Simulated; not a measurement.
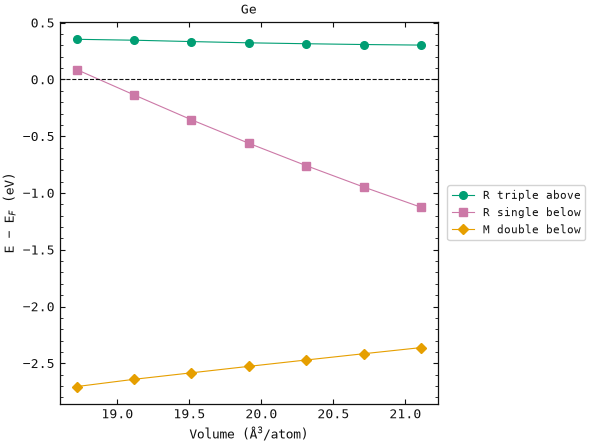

Levels at named k points against volume, from the Fermi level of each run. Each is named by its point, its degeneracy (spin aside) and its side of the Fermi level at the middle volume, where it is the nearest level on that side.

System: simple cubic Ge, space group Pm-3m, 1 atom in the cell. The cell is scaled at fixed shape and fractional positions; at the middle volume, cubic a = 2.710 Å. Level of theory: PBE, built-in PAW, no spin polarisation, no spin-orbit coupling, 10×10×10 k mesh, 420 eV cutoff, Fermi-Dirac smearing of 0.05 eV.

> How does each level move against the Fermi level from 18.72 Å³/atom to 21.11 Å³/atom?

R triple above goes from +0.35 to +0.30 eV, R single below goes from +0.09 to −1.12 eV and M double below goes from −2.71 to −2.36 eV.

> Does any of these levels cross the Fermi level?

Yes: R single below crosses it near 18.87 Å³/atom, being empty at smaller volumes and filled at larger ones, so the Fermi surface changes its shape at R there.

```
       volume  R triple above (eV)  R single below (eV)  M double below (eV)
18.72 Å³/atom                 0.35                 0.09                −2.71
19.12 Å³/atom                 0.35                −0.14                −2.64
19.51 Å³/atom                 0.33                −0.35                −2.58
19.91 Å³/atom                 0.32                −0.56                −2.53
20.31 Å³/atom                 0.32                −0.76                −2.47
20.71 Å³/atom                 0.31                −0.95                −2.42
21.11 Å³/atom                 0.30                −1.12                −2.36
```

The cell was built by a generator and needn't be a form met in nature. The Fermi level is that of this mesh and smearing. The pressure runs from 4 to −4 GPa along the series.

Time and hardware: 7 timed runs behind this (PBE single point) needed 0.63 to 0.89 s of wall time each (median 0.7 s), on one thread of Intel Xeon at 2.3 GHz. Launch command: `dft run input.yaml --threads 1 --pin off --max-ram 3584MiB --backend cpu --events-out ev --progress --plain --runs-dir out`. The hosts were shared with other jobs. The program was a development build.
